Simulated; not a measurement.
## Band-structure calculation, with input and output: SiO$_{2}$

The run: band-structure calculation of SiO$_{2}$ (Cc, 12 atoms in the cell). Method and program: DFT r2SCAN, scalar-relativistic, plane waves, PAW, no spin polarisation.

The structure was made by a generator, so it may or may not be a known phase. Figures and captions count atoms from 1; the log counts them from 0 in places.

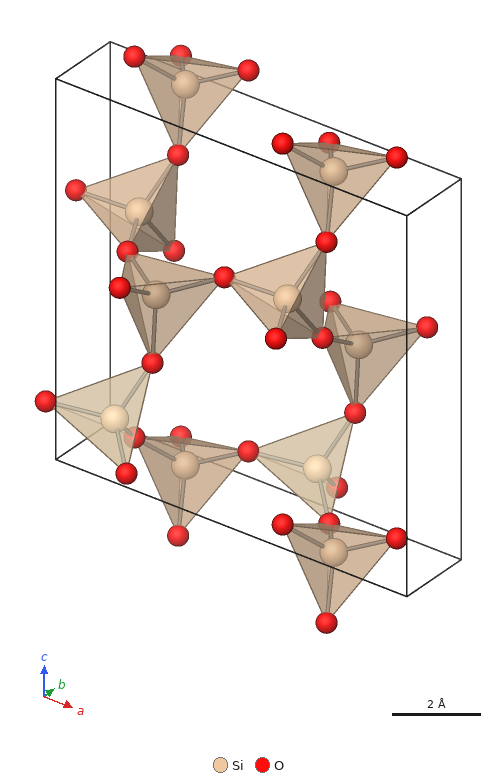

**Figure 1.** The input geometry (polyhedral view of the cell 2 times as large as that of the calculation, set on its symmetry axes, seen slightly off an axis; polyhedra are completed across the faces of the cell).

Summary:

```csv
quantity,value
outcome,converged
space group (tolerance 0.01 Å),Cc (9)
electrons treated,64
free energy,−7120.2273 eV
Fermi energy,3.285 eV
gap on the k-point mesh,6.19 eV
gap on the band path,6.19 eV
pressure,−4.24 GPa
largest force (length of the vector),0.267 eV/Å
hardware,"1 thread of Intel Xeon (Sapphire Rapids), 192 GiB of memory available, shared host"
wall time,4.7 min
peak memory,1.6 GiB
```

Input file:
```yaml
crystal:
  lattice:
    - [4.3711138001, -2.5728838969, 0.0009338792]
    - [4.3711138001, 2.5728838969, 0.0009338792]
    - [-2.8665798355, 0.0, 8.3546568893]
  atoms:
    - { symbol: Si, position: [0.8499990144, 0.4003454386, 0.1253466947] }
    - { symbol: Si, position: [0.4003454386, 0.8499990144, 0.6253466947] }
    - { symbol: Si, position: [0.47929968, 0.0202842956, 0.0001545324] }
    - { symbol: Si, position: [0.0202842956, 0.47929968, 0.5001545324] }
    - { symbol: O, position: [0.5746263242, 0.6985686806, 0.0525126928] }
    - { symbol: O, position: [0.2537945202, 0.129598634, 0.5261308156] }
    - { symbol: O, position: [0.7163693935, 0.1578707631, 0.1088652959] }
    - { symbol: O, position: [0.1578707631, 0.7163693935, 0.6088652959] }
    - { symbol: O, position: [0.129598634, 0.2537945202, 0.0261308156] }
    - { symbol: O, position: [0.6985686806, 0.5746263242, 0.5525126928] }
    - { symbol: O, position: [0.9707281877, 0.4982601337, 0.313013543] }
    - { symbol: O, position: [0.4982601337, 0.9707281877, 0.813013543] }
basis:
  ecutwfc: 500
kpoints:
  mp_grid: { grid: [6, 6, 4] }
  band_path:
    path:
      - [[0.0, 0.0, 0.0], [-0.34679829, 0.34679829, 0.0]]
      - [[-0.65320171, -0.34679829, 0.0], [-0.5, -0.5, 0.0], [0.0, 0.0, 0.0], [-0.5, -0.5, 0.5], [-0.68427526, -0.31572474, 0.5]]
      - [[-0.31572474, 0.31572474, 0.5], [0.0, 0.0, 0.5], [0.0, 0.0, 0.0]]
      - [[-0.5, 0.0, 0.5], [0.0, 0.0, 0.0], [-0.5, 0.0, 0.0]]
    npoints: 10
hamiltonian:
  xc: r2scan
scf:
  occupations: { method: gaussian, width: 0.02 }
  n_extra_bands: 30
output:
  forces: true
  stress: true
  eigenvalues: true
  populations: true
  dos: { projected: true, de: 0.02, nscf_kmesh: { grid: [9, 9, 6] } }
  bader: false
  write_density: true
  write_potential: true
  elf: true
  volumetric_format: npy
```

Run as:
```bash
dft run input.yaml --threads 1 --pin off --max-ram 2560MiB --backend cpu --events-out ev --progress --plain --runs-dir out
```

The program's output:
```
scf.n_extra_bands = 30 over 32 filled bands (N_el = 64.0): the run solves 62 bands
Engine: dft, x86_64-unknown-linux-gnu
Pseudopotentials: kind: paw
Pseudopotential: Si, paw, valence charge 4, recommended cutoff 500 eV (meta_gga), Si.paw
Pseudopotential: O, paw, valence charge 6, recommended cutoff 500 eV (meta_gga), O.paw
Functional definition: r2SCAN
  parameter k0 = 0.174
  parameter k1 = 0.065
  parameter a1 = 4.9479
  exchange = r2scan_x(k0 = k0, k1 = k1, a1 = a1)
  correlation = r2scan_c
Crystal: 12 atoms, lattice volume = 187.933 Å³
Basis set: ecut = 500 eV, 4777 PW (Γ), exchange–correlation on 160×160×288 points (64 copies of the dense FFT grid, shifted against one another)
Bands: 62, of which v1, the nominal top of the filled ones, is band 32 counted from 1 (31 counted from 0)
Symmetry: 2 space group operations
Space group: Cc (ITA 9), of the structure as read, at distance tolerance 5.7e-5 Å
k-points: 47 of 144 (time reversal used)
Non-local potential: Si, projectors of the file, l = 0: 2, l = 1: 2, l = 2: 2
Non-local potential: O, projectors of the file, l = 0: 2, l = 1: 2, l = 2: 1
PAW form: soft (Blöchl's): semilocal exchange-correlation on the pseudo side does not see the compensation charge
PAW frozen core: Si, regenerated for the run's functional (the file was generated under x = pbe(κ = 0.804, μ = 0.2195149727645171), c = pbe(β = 0.06672455060314922))
PAW frozen core: O, regenerated for the run's functional (the file was generated under x = pbe(κ = 0.804, μ = 0.2195149727645171), c = pbe(β = 0.06672455060314922))
PAW one-centre angular grid: Si, 302 points (default); XC on 160 Gauss nodes
PAW one-centre angular grid: O, 302 points (default); XC on 160 Gauss nodes
Initial density: superposition of atomic densities (neutral atoms: chi_scale 0, normalization atom), corrected by the library's trained network
Initial wavefunctions: pseudopotential atomic-orbital guess
Functional: x = r2scan, c = r2scan; τ floored in thin density (d = 2e-4 eV/Å³)
SCF iter   1: F=—  HF=-7119.910411 eV  |F-HF|=—  |Δ(HF+E_count)|=         —  Δρ=6.87e-3  dr2=8.94e-2  dr2_τ=9.97e-1  ethr=1.77e-3  ⟨swp⟩=6.0  Hψ=14384  notcnv=0  defer=705
preconditioner: auto → Resta (q_TF=auto, 2.280 Å⁻¹)  ε∞=2.1  [insulator: Δε(μ)=6.240 eV  Ē_g=20.553 eV  σ=0.020 eV  W_gap=1.00  n_scr=36 (ndim 8)  ℏωp=21.7 eV  f_vac=0.270  D(μ)=0.00/eV (n_scr^D=0)  ε∞_Penn≈2.1]
SCF iter   2: F=—  HF=-7120.228777 eV  |F-HF|=—  |Δ(HF+E_count)|=   3.18e-1  Δρ=4.27e-3  dr2=1.97e-2  dr2_τ=2.27e-3  ethr=1.40e-4  ⟨swp⟩=3.0  Hψ=5541  notcnv=0  defer=1083
SCF iter   3: F=—  HF=-7120.227218 eV  |F-HF|=—  |Δ(HF+E_count)|=   1.56e-3  Δρ=8.84e-4  dr2=1.21e-3  dr2_τ=2.19e-4  ethr=3.08e-5  ⟨swp⟩=2.0  Hψ=3286  notcnv=0  defer=1083
SCF iter   4: F=—  HF=-7120.227154 eV  |F-HF|=—  |Δ(HF+E_count)|=   6.37e-5  Δρ=1.85e-4  dr2=3.23e-5  dr2_τ=4.35e-6  ethr=1.88e-6  ⟨swp⟩=2.1  Hψ=3418  notcnv=0  defer=1083
SCF iter   5: F=—  HF=-7120.227350 eV  |F-HF|=—  |Δ(HF+E_count)|=   1.96e-4  Δρ=8.21e-5  dr2=9.38e-6  dr2_τ=1.10e-6  ethr=5.05e-8  ⟨swp⟩=2.0  Hψ=3332  notcnv=0  defer=1083
SCF iter   6: F=—  HF=-7120.227349 eV  |F-HF|=—  |Δ(HF+E_count)|=   2.63e-7  Δρ=3.35e-5  dr2=1.94e-6  dr2_τ=5.32e-8  ethr=1.47e-8  ⟨swp⟩=2.0  Hψ=2789  notcnv=0  defer=1083
SCF iter   7: F=-7120.227349 eV  HF=-7120.227349 eV  |F-HF|=1.93e-8  |Δ(HF+E_count)|=   2.86e-8  Δρ=5.67e-6  dr2=5.19e-8  dr2_τ=1.68e-9  ethr=1.56e-10  ⟨swp⟩=18.9  Hψ=27332  notcnv=0
SCF 1 converged in 7 iterations: F = -7120.227349 eV  dr2 = 5.19e-8
  greatest PAW one-centre occupation: 0.868 electrons in one spin orbital (limit 2), on the O atom at site 9 (counted from 0), in its partial waves of l = 0
```

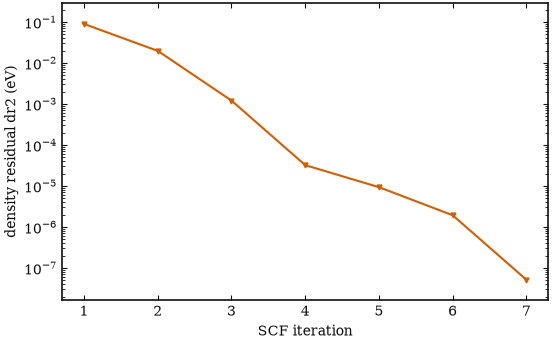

**Figure 2.** Convergence of the self-consistent field: density residual dr2 against the SCF iteration. The residual falls at every step.

```
NSCF: frozen V_eff on 94 k-points
NSCF: frozen V_eff on 140 k-points
SCF converged after 7 iterations
Free energy (F): -7120.227349 eV
Harris-Foulkes:  -7120.227349 eV  (|F-HF|=1.93e-8)
Internal energy: -7120.227349 eV  (E = F + TS)
E sigma→0 (E₀):  -7120.227349 eV
Fermi energy:    3.284753 eV
--- Per-component energies (eV) ---
  E_band       = -442.872432
  E_kinetic    = 1613.661362
  E_local      = -4805.741706  (includes V_loc(G=0)·N_el)
  E_nonlocal   = 469.803617
  E_hartree    = 1793.081628
  E_xc         = -797.949366
  E_vxc        = -1056.743860  (∫ρ·V_xc dr)
  E_paw        = -3366.571815  (= ΣΔE_a)
  E_vpaw       = -317.059288  (= ΣTr[D̂ρ^β])
  E_aug_tail   = 0.008428  (compensation charges beyond the density's cutoff)
  E_vtau       = 67.042433  (kinetic-family band-sum trace: ∫τ·v_τ [+ j·A + Jᵃ·Aᵃ] dr)
  E_ewald      = -2025.958237
  E_core_change = -0.561259  (= ΣΔE_core)
  E_smearing   = -0.000000  (= −TS)
  E_closure    = -0.000000  (closes the sum)
  Σ components = -7120.227349   (vs F -7120.227349, Δ=0.00e0)
--- Forces (eV/Å), atoms counted from 1 ---
  atom   1  Si     0.00107590     0.01498394     0.00053041
  atom   2  Si     0.00107590    -0.01498394     0.00053041
  atom   3  Si    -0.00413060     0.00176112    -0.00464765
  atom   4  Si    -0.00413060    -0.00176112    -0.00464765
  atom   5  O      0.23336841    -0.11012391     0.04089245
  atom   6  O     -0.07910577     0.11071171     0.17583158
  atom   7  O      0.07695696     0.14483036    -0.21052539
  atom   8  O      0.07695696    -0.14483036    -0.21052539
  atom   9  O     -0.07910577    -0.11071171     0.17583158
  atom  10  O      0.23336841     0.11012391     0.04089245
  atom  11  O     -0.22815395    -0.03117061    -0.00209997
  atom  12  O     -0.22815395     0.03117061    -0.00209997
  max |Σ_I F_I| component: 3.72e-5 eV/Å
--- Stress (GPa, compression-positive) ---
       -4.314048       0.000000       0.016694
        0.000000      -4.175915       0.000000
        0.016694       0.000000      -4.227361
  P = ⅓ Tr σ = -4.2391 GPa (-42.391 kbar)
--- Band table (eV; the first three rows and the last of 47) ---
  k-point 0: bands = ["-20.0369", "-19.6195", "-18.6752", "-18.0902", "-18.0843", "-18.0740", "-18.0349", "-18.0162", "-9.3107", "-8.2782", "-6.1076", "-5.5418", "-5.4906", "-5.4649", "-5.1402", "-5.1232", "-2.7577", "-2.4504", "-2.3216", "-2.0511", "-2.0128", "-1.6196", "-1.5965", "-1.5696", "-1.5660", "-1.5240", "-0.7390", "-0.7191", "-0.4368", "-0.1804", "0.0468", "0.1517", "6.3801", "8.7517", "9.3788", "9.8790", "10.1383", "10.8846", "10.9277", "11.1980", "11.3038", "11.7964", "12.2431", "12.3674", "13.0096", "13.4396", "13.7345", "13.8304", "14.0651", "14.0733", "14.3717", "15.0168", "15.3583", "15.5758", "15.7530", "16.0005", "16.6003", "16.7886", "16.8273", "17.3092", "17.4910", "17.7652"]
  k-point 1: bands = ["-19.9920", "-19.7072", "-18.5598", "-18.1399", "-18.0887", "-18.0827", "-18.0349", "-18.0287", "-9.1858", "-8.4694", "-5.9775", "-5.5744", "-5.4797", "-5.4378", "-5.1785", "-5.1602", "-2.6252", "-2.4412", "-2.3258", "-2.0572", "-2.0340", "-1.7883", "-1.5973", "-1.5812", "-1.5665", "-1.5440", "-0.6609", "-0.6396", "-0.4024", "-0.1734", "0.0139", "0.0652", "6.6172", "8.0748", "9.8333", "10.1133", "10.1211", "10.7026", "11.0354", "11.1411", "11.3889", "11.6121", "12.4432", "12.5150", "12.7057", "13.0335", "13.5614", "13.6126", "14.2196", "14.3042", "14.6442", "15.2002", "15.4709", "15.6442", "15.8254", "16.1230", "16.4859", "16.8418", "16.8480", "17.2561", "17.5234", "17.8021"]
  k-point 2: bands = ["-19.8680", "-19.8680", "-18.3307", "-18.3307", "-18.0854", "-18.0854", "-18.0341", "-18.0341", "-8.8574", "-8.8574", "-5.7422", "-5.7422", "-5.4172", "-5.4172", "-5.2180", "-5.2180", "-2.4343", "-2.4343", "-2.1941", "-2.1941", "-2.0395", "-2.0395", "-1.5934", "-1.5934", "-1.5602", "-1.5602", "-0.5795", "-0.5795", "-0.2425", "-0.2425", "-0.0410", "-0.0410", "7.2412", "7.2412", "10.0397", "10.0397", "10.4792", "10.4792", "11.2342", "11.2342", "11.4577", "11.4577", "12.2020", "12.2020", "12.9943", "12.9943", "13.3869", "13.3869", "14.3853", "14.3853", "14.9867", "14.9867", "15.6091", "15.6091", "16.0737", "16.0737", "16.6696", "16.6696", "17.3214", "17.3214", "17.6608", "17.6608"]
  k-point 46: bands = ["-19.4868", "-19.4868", "-18.8218", "-18.8218", "-18.0911", "-18.0911", "-18.0648", "-18.0648", "-8.0414", "-8.0414", "-6.5196", "-6.5196", "-5.0626", "-5.0626", "-4.9565", "-4.9565", "-2.7731", "-2.7731", "-2.4806", "-2.4806", "-2.0899", "-2.0899", "-1.5775", "-1.5775", "-1.3443", "-1.3443", "-0.7482", "-0.7482", "-0.6210", "-0.6210", "-0.1143", "-0.1143", "8.9615", "8.9615", "10.1128", "10.1128", "10.2003", "10.2003", "10.8008", "10.8008", "11.3700", "11.3700", "12.2210", "12.2210", "12.7961", "12.7961", "13.3997", "13.3997", "14.0524", "14.0524", "14.5635", "14.5635", "15.2704", "15.2704", "16.0872", "16.0872", "16.9839", "16.9839", "17.9667", "17.9667", "18.1893", "18.1893"]
--- Löwdin populations: 12 sites ---
  site symbol       q [e]
     0     Si      2.1225
     1     Si      2.1225
     2     Si      2.1225
     3     Si      2.1225
     4      O      6.8301
     5      O      6.8292
     6      O      6.8295
     7      O      6.8295
     8      O      6.8292
     9      O      6.8301
    10      O      6.8301
    11      O      6.8301
  spilling = 0.013629 (of n_electrons = 64.000000)
```

File populations.tsv:
```
# site	symbol	l	j	q
# orbitals = lowdin
# n_electrons = 64.000000
# spilling = 0.013629
0	Si	0_3S	-	0.664482
0	Si	1_3P	-	1.457982
1	Si	0_3S	-	0.664482
1	Si	1_3P	-	1.457982
2	Si	0_3S	-	0.664412
2	Si	1_3P	-	1.458068
3	Si	0_3S	-	0.664412
3	Si	1_3P	-	1.458068
4	O	0_2S	-	1.609594
4	O	1_2P	-	5.220507
5	O	0_2S	-	1.605340
5	O	1_2P	-	5.223873
6	O	0_2S	-	1.611358
6	O	1_2P	-	5.218163
7	O	0_2S	-	1.611358
7	O	1_2P	-	5.218163
8	O	0_2S	-	1.605340
8	O	1_2P	-	5.223873
9	O	0_2S	-	1.609594
9	O	1_2P	-	5.220507
10	O	0_2S	-	1.605871
10	O	1_2P	-	5.224221
11	O	0_2S	-	1.605871
11	O	1_2P	-	5.224221
```

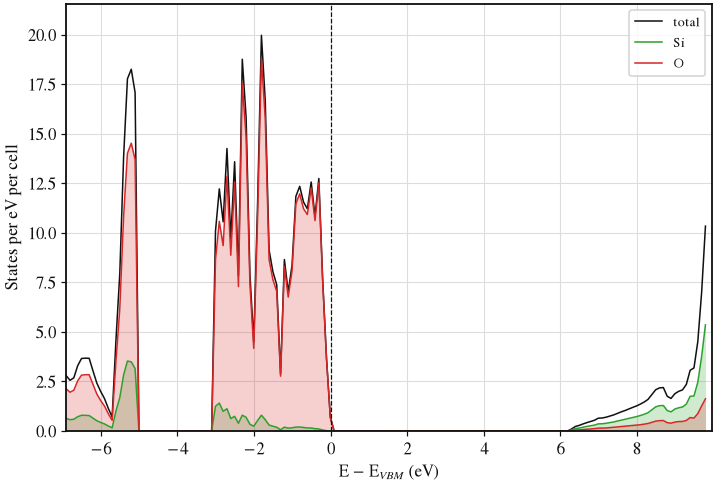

**Figure 3.** Density of states (projected on Löwdin-orthogonalised atomic shells), with energies from the valence-band top. There is a gap of 6.19 eV on the k-point mesh.

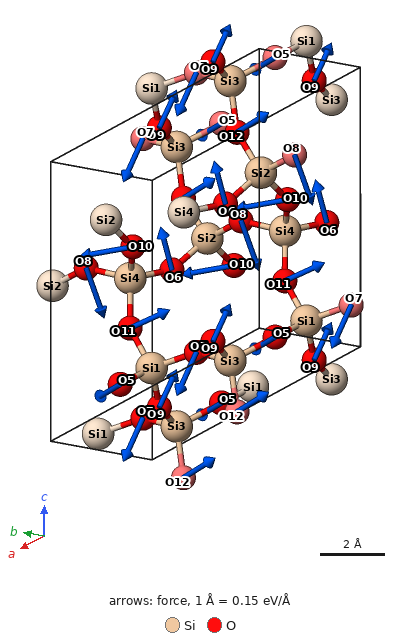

**Figure 4.** Forces on the atoms as blue arrows (ball-and-stick view of the cell 2 times as large as that of the calculation, set on its symmetry axes, seen at an oblique angle; neighbours outside the cell are drawn fainter; atoms are numbered from 1 in the order of the input); the smallest are left out. The largest act on O7, O8 (0.27 eV/Å); O5, O10 (0.26 eV/Å); O11, O12 (0.23 eV/Å); O6, O9 (0.22 eV/Å). The geometry is not a stationary point of this energy.

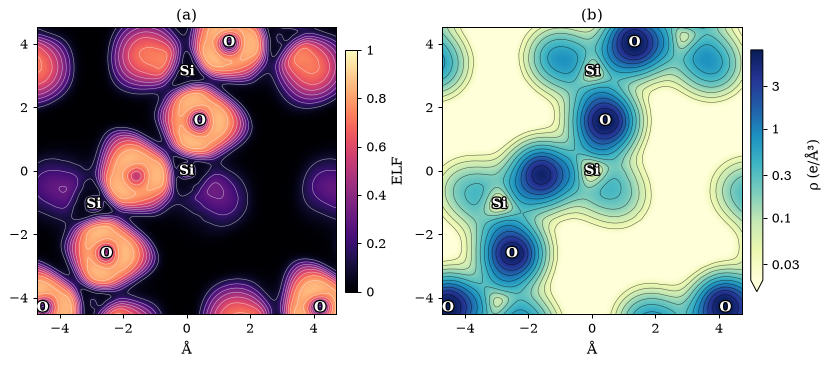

**Figure 5.** (a) ELF; (b) valence electron density on the (010) plane of the conventional cell. The section cuts through Si and O sites. The density dies away to nearly zero in the voids. Core electrons are frozen (PAW), so the fields are smoothed inside the atomic spheres.
